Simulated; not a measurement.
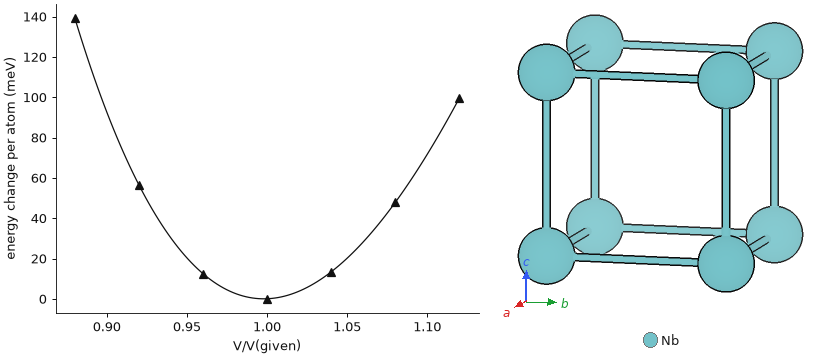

Calculation: plane-wave DFT, scalar-relativistic PAW made under PBE with cores redone for the functional, no dispersion; the given relaxed cell is scaled uniformly, energy at zero smearing counts from the unscaled cell, pressure at the given Fermi-Dirac smearing is positive in compression. Level: r2SCAN, spin-polarised. The state reached is without moments.

```json
{"setting": "wave cutoff", "value": "500 eV"}
{"setting": "smearing width", "value": "0.05 eV"}
{"setting": "k mesh", "value": "19×19×19"}
```

Starting cell:
```
Nb
1.0
     2.70848    0.00000    0.00000
     0.00000    2.70848    0.00000
     0.00000    0.00000    2.70848
Nb
1
Direct
  0.00000 0.00000 0.00000
```

**Figure.** Energy change per atom against V/V(given) for Nb, space group Pm-3m (No. 221). The conventional cell is drawn beside the plot.

V(given) is 19.87 Å³/atom.

A third-order Birch–Murnaghan fit gives V0 = 19.83 Å³/atom, B0 = 131 GPa and B′ = 4.0. The energy change per atom is 139 meV at V/V(given) 0.88 and 99 meV at 1.12; the lowest computed point is at V/V(given) 1.00 (0 meV).

Input of one of the runs behind the figure:
```
crystal:
  lattice:
    - [2.6718715067, 0.0, 0.0]
    - [0.0, 2.6718715067, 0.0]
    - [0.0, 0.0, 2.6718715067]
  atoms:
    - { symbol: Nb, position: [0.0, 0.0, 0.0], spin: 1.0 }
hamiltonian:
  xc: r2scan
  pseudopotentials:
    kind: paw
    paw:
      Nb: "pseudopotentials/Nb.paw"
basis:
  ecutwfc: 500
  fft_grid_basis: typed
kpoints:
  mp_grid: { grid: [19, 19, 19], shift: [0, 0, 0] }
magnetization:
  spin_polarized: true
scf:
  occupations: { method: fermi_dirac, width: 0.05 }
output:
  stress: true
```

Run times: 7 timed runs behind this (r2SCAN equation of state) needed 2.5 to 3.5 s of wall time each (median 2.8 s), on 2 threads of Intel Xeon 6975P-C (Granite Rapids). Launch command: `dft run input.yaml --threads 2 --pin off --max-ram 6144MiB --backend cpu --events-out ev --progress --plain --runs-dir out`. The hosts were shared, and the program was a development build.
